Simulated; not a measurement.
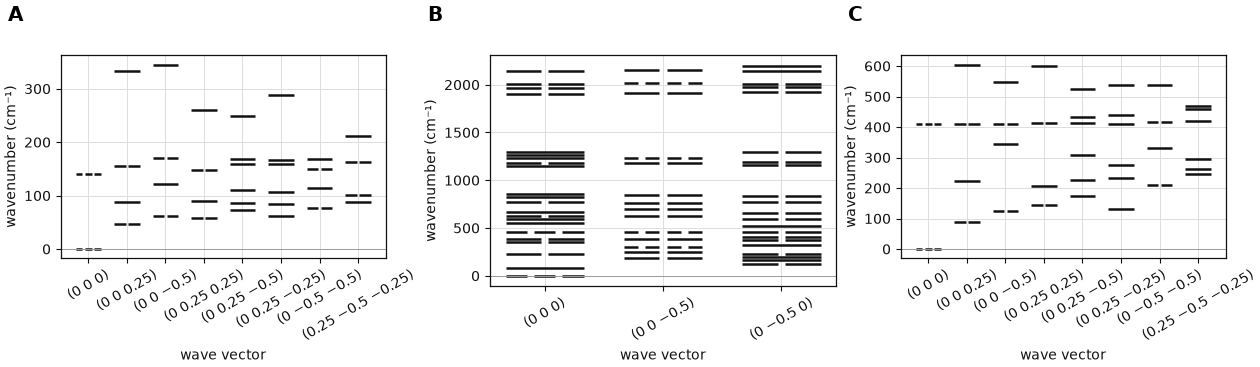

Each panel shows the phonon frequencies at several wave vectors (in fractions of the reciprocal vectors of the given cell) for one of these solids: BeH₂, C222_1 (No. 20), 8.1 Å³/atom; LiBr, Fm-3m (No. 225), 20.9 Å³/atom; LiF, F-43m (No. 216), 10.4 Å³/atom.

How it was computed, with an electronic-structure code: harmonic phonon frequencies at the irreducible points of a q mesh with atoms at rest in the given cell, q in fractions of the reciprocal cell vectors, no long-range term at q = 0, imaginary frequencies are negative, the first points where there are many; plane waves with PAW datasets. Level: PBE, no spin polarisation.

### Which panel belongs to which solid?

A is LiBr (modes from 0.0 to 345.3 cm⁻¹); B is BeH₂ (modes from 0.0 to 2197.5 cm⁻¹); C is LiF (modes from 0.0 to 604.8 cm⁻¹).

Time and hardware: 3 timed runs behind this (PBE phonon) took 2.8 to 17 min of wall time each, on one thread of Arm Neoverse V1 or Arm Neoverse V2. The hosts were shared, so the times are rough. The program was a development build.
